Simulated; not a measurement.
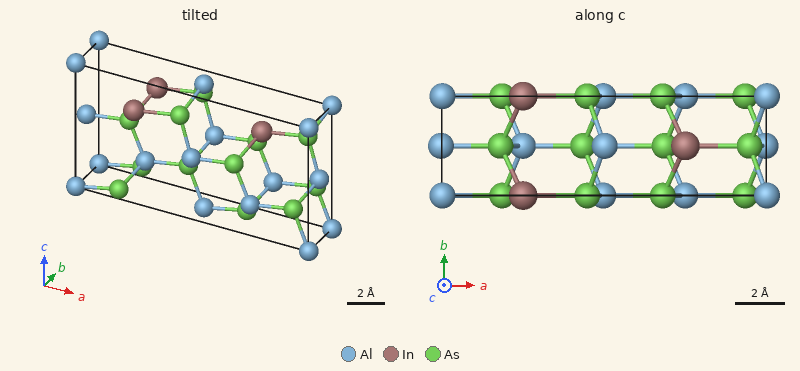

We look at a ball-and-stick model of the crystal slightly off an axis and along the c axis. One conventional unit cell is outlined, and atoms on its boundary appear in each equivalent place.

Al3InAs4, space group Cm (No. 8), a = 13.554 Å, b = 4.088 Å, c = 7.081 Å, α = 90.00°, β = 100.01°, γ = 90.00°. It goes back to a structure type filled with these elements by a generator (whether the compound takes this form wasn't checked). Earlier steps of the study may have refined or changed the cell and positions. It was the input of a calculation with the program.

This one geometry was computed with an electronic-structure code (DFT, plane waves, PAW) at five levels of theory: r2SCAN, PBE, PBE0, HSE06 and PBE with spin-orbit coupling. It was relaxed beforehand with r2SCAN.

**Which level gives the highest pressure at this volume, and what does that say about its equilibrium volume?**

Highest: PBE (1.9 GPa) and PBE with spin-orbit coupling (1.9 GPa), which points to the largest equilibrium volume. Lowest, with the smallest volume: r2SCAN (0.0 GPa), PBE0 (0.0 GPa) and HSE06 (0.1 GPa). Levels within 0.5 GPa of each other can't be told apart.

**How does the band gap change with the level of theory?**

PBE with spin-orbit coupling: a gap of 1.15 eV, direct; PBE: a gap of 1.22 eV, direct; r2SCAN: a gap of 1.68 eV, indirect; HSE06: a gap of 1.97 eV, indirect; PBE0: a gap of 2.63 eV, indirect.

**Collect the results in a table.**

| level | cutoff (eV) | k-mesh of the run's cell | gap (eV) | pressure (GPa) |
| --- | --- | --- | --- | --- |
| r2SCAN | 500 | 6×6×4 | 1.68 | 0.0 |
| PBE | 420 | 6×6×4 | 1.22 | 1.9 |
| PBE0 | 420 | 4×4×2 | 2.63 | 0.0 |
| HSE06 | 420 | 4×4×2 | 1.97 | 0.1 |
| PBE with spin-orbit coupling | 420 | 6×6×4 | 1.15 | 1.9 |

Gaps are taken on the k-mesh, the band path or extra points of each run.

Run times: 5 timed runs behind this (inputs of 8 atoms) needed 8.7 to 50 s of wall time each (median 42 s), on 2 threads of AMD EPYC 7R13 (Zen 3), plus one NVIDIA H100 GPU for 3 of the runs. Among them: PBE band structure, 33 s on 2 threads; r2SCAN single point, 42 s on 2 threads; HSE06 single point, 45 s on one NVIDIA H100 GPU, with 2 threads; PBE0 single point, 50 s on one NVIDIA H100 GPU, with 2 threads. Each time covers all that its run computed. The hosts were shared, so the times are rough. The program was a development build.
